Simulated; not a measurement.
# Nudged elastic band, with input and output: Sr27Ti27O80 (charge +2) (part 1 of 4)

- system: Sr27Ti27O80 (defect cell, 134 atoms in the cell, total charge +2)
- method: DFT, PBEsol, PAW, plane waves

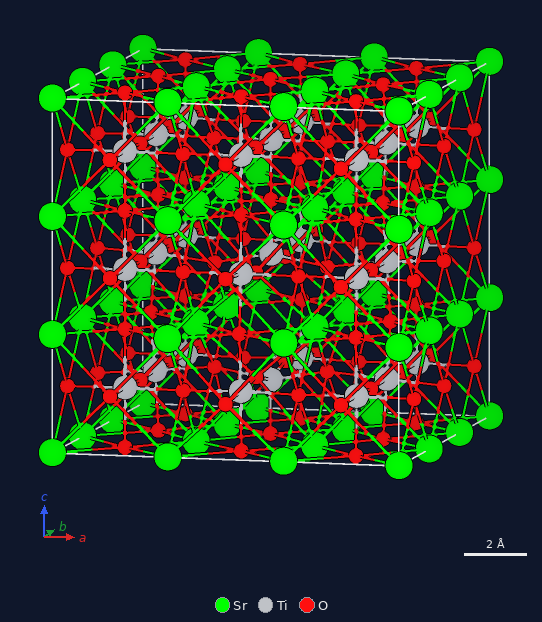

**Figure 1.** The starting structure (ball-and-stick view of the cell of the calculation, seen slightly off an axis).

**Results in brief**

| quantity | value |
| --- | --- |
| outcome | converged |
| highest image above the start | 0.417 eV |
| highest image above the end | 0.417 eV |
| electrons treated | 1072 |
| hardware | 1 × NVIDIA GB300 Max-Q, 32 threads of Arm Neoverse-V2, 180 GiB of memory available, shared host |
| wall time | 1.8 min (CPU time 5 min) |
| peak memory | 3.8 GiB |

**Notes**

The k-point mesh may be coarse for a cell of this size, so the results may not be converged.

**Input**
```yaml
crystal:
  lattice:
    - [11.674231, 0.000000, 0.000000]
    - [0.000000, 11.674231, 0.000000]
    - [0.000000, 0.000000, 11.674231]
  atoms:
    - { symbol: Sr, position: [0.000756, 0.999624, 0.001489] }
    - { symbol: Sr, position: [0.000727, 0.999617, 0.334753] }
    - { symbol: Sr, position: [0.000763, 0.999626, 0.667678] }
    - { symbol: Sr, position: [0.000888, 0.332444, 0.001657] }
    - { symbol: Sr, position: [0.000601, 0.332071, 0.335029] }
    - { symbol: Sr, position: [0.001063, 0.332687, 0.667809] }
    - { symbol: Sr, position: [0.000873, 0.666606, 0.001600] }
    - { symbol: Sr, position: [0.000572, 0.667152, 0.335029] }
    - { symbol: Sr, position: [0.001037, 0.666303, 0.667844] }
    - { symbol: Sr, position: [0.333790, 0.999352, 0.001596] }
    - { symbol: Sr, position: [0.333173, 0.999653, 0.335074] }
    - { symbol: Sr, position: [0.334048, 0.999397, 0.667867] }
    - { symbol: Sr, position: [0.329798, 0.328391, 0.999515] }
    - { symbol: Sr, position: [0.328066, 0.326662, 0.333921] }
    - { symbol: Sr, position: [0.329975, 0.328662, 0.669487] }
    - { symbol: Sr, position: [0.329767, 0.670529, 0.999529] }
    - { symbol: Sr, position: [0.327405, 0.672809, 0.334016] }
    - { symbol: Sr, position: [0.329882, 0.670419, 0.669668] }
    - { symbol: Sr, position: [0.667936, 0.999337, 0.001687] }
    - { symbol: Sr, position: [0.668261, 0.999643, 0.335086] }
    - { symbol: Sr, position: [0.667667, 0.999395, 0.667861] }
    - { symbol: Sr, position: [0.671752, 0.328551, 0.999541] }
    - { symbol: Sr, position: [0.673009, 0.327252, 0.334041] }
    - { symbol: Sr, position: [0.671719, 0.328639, 0.669472] }
    - { symbol: Sr, position: [0.671799, 0.670385, 0.999667] }
    - { symbol: Sr, position: [0.673581, 0.672196, 0.334174] }
    - { symbol: Sr, position: [0.671802, 0.670454, 0.669647] }
    - { symbol: Ti, position: [0.167196, 0.165561, 0.168086] }
    - { symbol: Ti, position: [0.167287, 0.165609, 0.501915] }
    - { symbol: Ti, position: [0.166948, 0.165153, 0.834963] }
    - { symbol: Ti, position: [0.166666, 0.499453, 0.169979] }
    - { symbol: Ti, position: [0.167815, 0.499405, 0.500844] }
    - { symbol: Ti, position: [0.169541, 0.499382, 0.835555] }
    - { symbol: Ti, position: [0.167091, 0.833322, 0.167994] }
    - { symbol: Ti, position: [0.167175, 0.833243, 0.501930] }
    - { symbol: Ti, position: [0.166869, 0.833592, 0.834926] }
    - { symbol: Ti, position: [0.501008, 0.164989, 0.169803] }
    - { symbol: Ti, position: [0.501025, 0.165898, 0.501148] }
    - { symbol: Ti, position: [0.501092, 0.166657, 0.835552] }
    - { symbol: Ti, position: [0.500289, 0.499533, 0.155660] }
    - { symbol: Ti, position: [0.500807, 0.499818, 0.510306] }
    - { symbol: Ti, position: [0.501444, 0.498958, 0.833144] }
    - { symbol: Ti, position: [0.500963, 0.833069, 0.170179] }
    - { symbol: Ti, position: [0.500983, 0.832863, 0.501073] }
    - { symbol: Ti, position: [0.501054, 0.830897, 0.835730] }
    - { symbol: Ti, position: [0.834792, 0.165629, 0.168136] }
    - { symbol: Ti, position: [0.834793, 0.165686, 0.501920] }
    - { symbol: Ti, position: [0.835329, 0.165175, 0.834989] }
    - { symbol: Ti, position: [0.834733, 0.499429, 0.169846] }
    - { symbol: Ti, position: [0.834777, 0.499406, 0.501219] }
    - { symbol: Ti, position: [0.833801, 0.499376, 0.835578] }
    - { symbol: Ti, position: [0.834836, 0.833237, 0.168187] }
    - { symbol: Ti, position: [0.834831, 0.833198, 0.502019] }
    - { symbol: Ti, position: [0.835307, 0.833559, 0.835054] }
    - { symbol: O, position: [0.166370, 0.167124, 0.999102] }
    - { symbol: O, position: [0.166647, 0.167101, 0.332452] }
    - { symbol: O, position: [0.166156, 0.167106, 0.666047] }
    - { symbol: O, position: [0.176060, 0.500406, 0.999839] }
    - { symbol: O, position: [0.154069, 0.500452, 0.332618] }
    - { symbol: O, position: [0.175663, 0.500350, 0.664884] }
    - { symbol: O, position: [0.166494, 0.833652, 0.999094] }
    - { symbol: O, position: [0.166512, 0.833535, 0.332482] }
    - { symbol: O, position: [0.166338, 0.833704, 0.666078] }
    - { symbol: O, position: [0.499731, 0.176312, 0.999519] }
    - { symbol: O, position: [0.499649, 0.154863, 0.332527] }
    - { symbol: O, position: [0.499692, 0.176557, 0.665107] }
    - { symbol: O, position: [0.499021, 0.500171, 0.002901] }
    - { symbol: O, position: [0.500393, 0.500658, 0.662777] }
    - { symbol: O, position: [0.499726, 0.824707, 0.999803] }
    - { symbol: O, position: [0.499647, 0.846091, 0.332457] }
    - { symbol: O, position: [0.499664, 0.823876, 0.664850] }
    - { symbol: O, position: [0.833056, 0.167014, 0.999088] }
    - { symbol: O, position: [0.832848, 0.167211, 0.332429] }
    - { symbol: O, position: [0.833180, 0.166845, 0.665991] }
    - { symbol: O, position: [0.824277, 0.500407, 0.999585] }
    - { symbol: O, position: [0.845244, 0.500382, 0.332437] }
    - { symbol: O, position: [0.823206, 0.500323, 0.665199] }
    - { symbol: O, position: [0.832909, 0.833667, 0.999063] }
    - { symbol: O, position: [0.832992, 0.833413, 0.332445] }
    - { symbol: O, position: [0.832997, 0.833881, 0.666005] }
    - { symbol: O, position: [0.999902, 0.167439, 0.165658] }
    - { symbol: O, position: [0.999804, 0.167300, 0.498863] }
    - { symbol: O, position: [0.999804, 0.167056, 0.832443] }
    - { symbol: O, position: [0.000066, 0.500286, 0.156260] }
    - { symbol: O, position: [0.999593, 0.500201, 0.508788] }
    - { symbol: O, position: [0.999779, 0.500389, 0.832378] }
    - { symbol: O, position: [0.999904, 0.833574, 0.165494] }
    - { symbol: O, position: [0.999802, 0.833563, 0.499027] }
    - { symbol: O, position: [0.999813, 0.833968, 0.832407] }
    - { symbol: O, position: [0.333514, 0.167699, 0.164926] }
    - { symbol: O, position: [0.333331, 0.167520, 0.499685] }
    - { symbol: O, position: [0.333174, 0.167325, 0.832285] }
    - { symbol: O, position: [0.337624, 0.500702, 0.186024] }
    - { symbol: O, position: [0.337293, 0.500478, 0.480282] }
    - { symbol: O, position: [0.335583, 0.500720, 0.831849] }
    - { symbol: O, position: [0.333507, 0.833140, 0.165064] }
    - { symbol: O, position: [0.333328, 0.833068, 0.499539] }
    - { symbol: O, position: [0.333250, 0.833606, 0.832311] }
    - { symbol: O, position: [0.666139, 0.167863, 0.164989] }
    - { symbol: O, position: [0.666104, 0.167609, 0.499581] }
    - { symbol: O, position: [0.666261, 0.167590, 0.832288] }
    - { symbol: O, position: [0.662138, 0.500714, 0.184579] }
    - { symbol: O, position: [0.661845, 0.500449, 0.479635] }
    - { symbol: O, position: [0.663781, 0.500683, 0.833153] }
    - { symbol: O, position: [0.666146, 0.832947, 0.165172] }
    - { symbol: O, position: [0.666111, 0.832979, 0.499381] }
    - { symbol: O, position: [0.666185, 0.833364, 0.832271] }
    - { symbol: O, position: [0.166750, 0.000339, 0.165594] }
    - { symbol: O, position: [0.166637, 0.000309, 0.499103] }
    - { symbol: O, position: [0.166138, 0.000346, 0.832433] }
    - { symbol: O, position: [0.167470, 0.334102, 0.165207] }
    - { symbol: O, position: [0.167066, 0.333963, 0.499426] }
    - { symbol: O, position: [0.166773, 0.333940, 0.832442] }
    - { symbol: O, position: [0.167261, 0.666711, 0.165104] }
    - { symbol: O, position: [0.166852, 0.666736, 0.499607] }
    - { symbol: O, position: [0.166609, 0.666886, 0.832402] }
    - { symbol: O, position: [0.499989, 0.000466, 0.156253] }
    - { symbol: O, position: [0.499799, 0.000257, 0.508826] }
    - { symbol: O, position: [0.499792, 0.000422, 0.832243] }
    - { symbol: O, position: [0.499820, 0.338298, 0.185356] }
    - { symbol: O, position: [0.499500, 0.338157, 0.480275] }
    - { symbol: O, position: [0.499388, 0.336396, 0.832345] }
    - { symbol: O, position: [0.499797, 0.662842, 0.185171] }
    - { symbol: O, position: [0.499495, 0.662625, 0.479392] }
    - { symbol: O, position: [0.499413, 0.664589, 0.832828] }
    - { symbol: O, position: [0.832924, 0.000319, 0.165673] }
    - { symbol: O, position: [0.832761, 0.000289, 0.498880] }
    - { symbol: O, position: [0.833062, 0.000325, 0.832468] }
    - { symbol: O, position: [0.832508, 0.334078, 0.164988] }
    - { symbol: O, position: [0.832376, 0.333918, 0.499657] }
    - { symbol: O, position: [0.832632, 0.333857, 0.832347] }
    - { symbol: O, position: [0.832744, 0.666707, 0.164994] }
    - { symbol: O, position: [0.832604, 0.666736, 0.499716] }
    - { symbol: O, position: [0.832768, 0.666935, 0.832266] }
  symmetry: { detect: false }
kpoints:
  mp_grid: { grid: [1, 1, 1], shift: [0.25, 0.25, 0.25] }
hamiltonian:
  xc: pbesol
total_charge: 2
scf:
  occupations: { method: fermi_dirac, width: 0.01 }
neb:
  images: 5
  f_tol: 0.06
  max_iterations: 90
  relax_end_points: true
  final_atoms:
    - { symbol: Sr, position: [0.000756, 0.999624, 0.001489] }
    - { symbol: Sr, position: [0.000727, 0.999617, 0.334753] }
    - { symbol: Sr, position: [0.000763, 0.999626, 0.667678] }
    - { symbol: Sr, position: [0.000888, 0.332444, 0.001657] }
    - { symbol: Sr, position: [0.000601, 0.332071, 0.335029] }
    - { symbol: Sr, position: [0.001063, 0.332687, 0.667809] }
    - { symbol: Sr, position: [0.000873, 0.666606, 0.001600] }
    - { symbol: Sr, position: [0.000572, 0.667152, 0.335029] }
    - { symbol: Sr, position: [0.001037, 0.666303, 0.667844] }
    - { symbol: Sr, position: [0.333790, 0.999352, 0.001596] }
    - { symbol: Sr, position: [0.333173, 0.999653, 0.335074] }
    - { symbol: Sr, position: [0.334048, 0.999397, 0.667867] }
    - { symbol: Sr, position: [0.329798, 0.328391, 0.999515] }
    - { symbol: Sr, position: [0.328066, 0.326662, 0.333921] }
    - { symbol: Sr, position: [0.329975, 0.328662, 0.669487] }
    - { symbol: Sr, position: [0.329767, 0.670529, 0.999529] }
    - { symbol: Sr, position: [0.327405, 0.672809, 0.334016] }
    - { symbol: Sr, position: [0.329882, 0.670419, 0.669668] }
    - { symbol: Sr, position: [0.667936, 0.999337, 0.001687] }
    - { symbol: Sr, position: [0.668261, 0.999643, 0.335086] }
    - { symbol: Sr, position: [0.667667, 0.999395, 0.667861] }
    - { symbol: Sr, position: [0.671752, 0.328551, 0.999541] }
    - { symbol: Sr, position: [0.673009, 0.327252, 0.334041] }
    - { symbol: Sr, position: [0.671719, 0.328639, 0.669472] }
    - { symbol: Sr, position: [0.671799, 0.670385, 0.999667] }
    - { symbol: Sr, position: [0.673581, 0.672196, 0.334174] }
    - { symbol: Sr, position: [0.671802, 0.670454, 0.669647] }
    - { symbol: Ti, position: [0.167196, 0.165561, 0.168086] }
    - { symbol: Ti, position: [0.167287, 0.165609, 0.501915] }
    - { symbol: Ti, position: [0.166948, 0.165153, 0.834963] }
    - { symbol: Ti, position: [0.166666, 0.499453, 0.169979] }
    - { symbol: Ti, position: [0.167815, 0.499405, 0.500844] }
    - { symbol: Ti, position: [0.169541, 0.499382, 0.835555] }
    - { symbol: Ti, position: [0.167091, 0.833322, 0.167994] }
    - { symbol: Ti, position: [0.167175, 0.833243, 0.501930] }
    - { symbol: Ti, position: [0.166869, 0.833592, 0.834926] }
    - { symbol: Ti, position: [0.501008, 0.164989, 0.169803] }
    - { symbol: Ti, position: [0.501025, 0.165898, 0.501148] }
    - { symbol: Ti, position: [0.501092, 0.166657, 0.835552] }
    - { symbol: Ti, position: [0.500289, 0.499533, 0.155660] }
    - { symbol: Ti, position: [0.500807, 0.499818, 0.510306] }
    - { symbol: Ti, position: [0.501444, 0.498958, 0.833144] }
    - { symbol: Ti, position: [0.500963, 0.833069, 0.170179] }
    - { symbol: Ti, position: [0.500983, 0.832863, 0.501073] }
    - { symbol: Ti, position: [0.501054, 0.830897, 0.835730] }
    - { symbol: Ti, position: [0.834792, 0.165629, 0.168136] }
    - { symbol: Ti, position: [0.834793, 0.165686, 0.501920] }
    - { symbol: Ti, position: [0.835329, 0.165175, 0.834989] }
    - { symbol: Ti, position: [0.834733, 0.499429, 0.169846] }
    - { symbol: Ti, position: [0.834777, 0.499406, 0.501219] }
    - { symbol: Ti, position: [0.833801, 0.499376, 0.835578] }
    - { symbol: Ti, position: [0.834836, 0.833237, 0.168187] }
    - { symbol: Ti, position: [0.834831, 0.833198, 0.502019] }
    - { symbol: Ti, position: [0.835307, 0.833559, 0.835054] }
    - { symbol: O, position: [0.166370, 0.167124, 0.999102] }
    - { symbol: O, position: [0.166647, 0.167101, 0.332452] }
    - { symbol: O, position: [0.166156, 0.167106, 0.666047] }
    - { symbol: O, position: [0.176060, 0.500406, 0.999839] }
    - { symbol: O, position: [0.154069, 0.500452, 0.332618] }
    - { symbol: O, position: [0.175663, 0.500350, 0.664884] }
    - { symbol: O, position: [0.166494, 0.833652, 0.999094] }
    - { symbol: O, position: [0.166512, 0.833535, 0.332482] }
    - { symbol: O, position: [0.166338, 0.833704, 0.666078] }
    - { symbol: O, position: [0.499731, 0.176312, 0.999519] }
    - { symbol: O, position: [0.499649, 0.154863, 0.332527] }
    - { symbol: O, position: [0.499692, 0.176557, 0.665107] }
    - { symbol: O, position: [0.499021, 0.500171, 0.002901] }
    - { symbol: O, position: [0.500393, 0.500658, 0.662777] }
    - { symbol: O, position: [0.499726, 0.824707, 0.999803] }
    - { symbol: O, position: [0.499647, 0.846091, 0.332457] }
    - { symbol: O, position: [0.499664, 0.823876, 0.664850] }
    - { symbol: O, position: [0.833056, 0.167014, 0.999088] }
    - { symbol: O, position: [0.832848, 0.167211, 0.332429] }
    - { symbol: O, position: [0.833180, 0.166845, 0.665991] }
    - { symbol: O, position: [0.824277, 0.500407, 0.999585] }
    - { symbol: O, position: [0.845244, 0.500382, 0.332437] }
    - { symbol: O, position: [0.823206, 0.500323, 0.665199] }
    - { symbol: O, position: [0.832909, 0.833667, 0.999063] }
    - { symbol: O, position: [0.832992, 0.833413, 0.332445] }
    - { symbol: O, position: [0.832997, 0.833881, 0.666005] }
    - { symbol: O, position: [0.999902, 0.167439, 0.165658] }
    - { symbol: O, position: [0.999804, 0.167300, 0.498863] }
    - { symbol: O, position: [0.999804, 0.167056, 0.832443] }
    - { symbol: O, position: [0.000066, 0.500286, 0.156260] }
    - { symbol: O, position: [0.999593, 0.500201, 0.508788] }
    - { symbol: O, position: [0.999779, 0.500389, 0.832378] }
    - { symbol: O, position: [0.999904, 0.833574, 0.165494] }
    - { symbol: O, position: [0.999802, 0.833563, 0.499027] }
    - { symbol: O, position: [0.999813, 0.833968, 0.832407] }
    - { symbol: O, position: [0.333514, 0.167699, 0.164926] }
    - { symbol: O, position: [0.333331, 0.167520, 0.499685] }
    - { symbol: O, position: [0.333174, 0.167325, 0.832285] }
    - { symbol: O, position: [0.337624, 0.500702, 0.186024] }
    - { symbol: O, position: [0.337293, 0.500478, 0.480282] }
    - { symbol: O, position: [0.335583, 0.500720, 0.831849] }
    - { symbol: O, position: [0.333507, 0.833140, 0.165064] }
    - { symbol: O, position: [0.333328, 0.833068, 0.499539] }
    - { symbol: O, position: [0.333250, 0.833606, 0.832311] }
    - { symbol: O, position: [0.666139, 0.167863, 0.164989] }
    - { symbol: O, position: [0.666104, 0.167609, 0.499581] }
    - { symbol: O, position: [0.666261, 0.167590, 0.832288] }
    - { symbol: O, position: [0.662138, 0.500714, 0.184579] }
    - { symbol: O, position: [0.500000, 0.500000, 0.333330] }
    - { symbol: O, position: [0.663781, 0.500683, 0.833153] }
    - { symbol: O, position: [0.666146, 0.832947, 0.165172] }
    - { symbol: O, position: [0.666111, 0.832979, 0.499381] }
    - { symbol: O, position: [0.666185, 0.833364, 0.832271] }
    - { symbol: O, position: [0.166750, 0.000339, 0.165594] }
    - { symbol: O, position: [0.166637, 0.000309, 0.499103] }
    - { symbol: O, position: [0.166138, 0.000346, 0.832433] }
    - { symbol: O, position: [0.167470, 0.334102, 0.165207] }
    - { symbol: O, position: [0.167066, 0.333963, 0.499426] }
    - { symbol: O, position: [0.166773, 0.333940, 0.832442] }
    - { symbol: O, position: [0.167261, 0.666711, 0.165104] }
    - { symbol: O, position: [0.166852, 0.666736, 0.499607] }
    - { symbol: O, position: [0.166609, 0.666886, 0.832402] }
    - { symbol: O, position: [0.499989, 0.000466, 0.156253] }
    - { symbol: O, position: [0.499799, 0.000257, 0.508826] }
    - { symbol: O, position: [0.499792, 0.000422, 0.832243] }
    - { symbol: O, position: [0.499820, 0.338298, 0.185356] }
    - { symbol: O, position: [0.499500, 0.338157, 0.480275] }
    - { symbol: O, position: [0.499388, 0.336396, 0.832345] }
    - { symbol: O, position: [0.499797, 0.662842, 0.185171] }
    - { symbol: O, position: [0.499495, 0.662625, 0.479392] }
    - { symbol: O, position: [0.499413, 0.664589, 0.832828] }
    - { symbol: O, position: [0.832924, 0.000319, 0.165673] }
    - { symbol: O, position: [0.832761, 0.000289, 0.498880] }
    - { symbol: O, position: [0.833062, 0.000325, 0.832468] }
    - { symbol: O, position: [0.832508, 0.334078, 0.164988] }
    - { symbol: O, position: [0.832376, 0.333918, 0.499657] }
    - { symbol: O, position: [0.832632, 0.333857, 0.832347] }
    - { symbol: O, position: [0.832744, 0.666707, 0.164994] }
    - { symbol: O, position: [0.832604, 0.666736, 0.499716] }
    - { symbol: O, position: [0.832768, 0.666935, 0.832266] }
```

Run as:
```bash
dft run in.yaml --threads 32 --pin off --max-ram 171000MiB --runs-dir r --events-out ev --progress --plain --backend cuda --devices 0,
```

**Log**
```
Pseudopotentials: kind: paw
Functional definition: PBEsol
  exchange = pbesol_x
  correlation = pbesol_c
parallel-image band execution: 3 concurrent image workers
NEB image 0
Crystal: 134 atoms, lattice volume = 1591.054 Å³
Basis set: ecut = 420 eV, 31103 PW (Γ), exchange–correlation on 160×160×160 points (8 copies of the dense FFT grid, shifted against one another)
Bands: 670, of which v1, the nominal top of the filled ones, is band 536 counted from 1 (535 counted from 0)
Symmetry: 1 space group operations
```
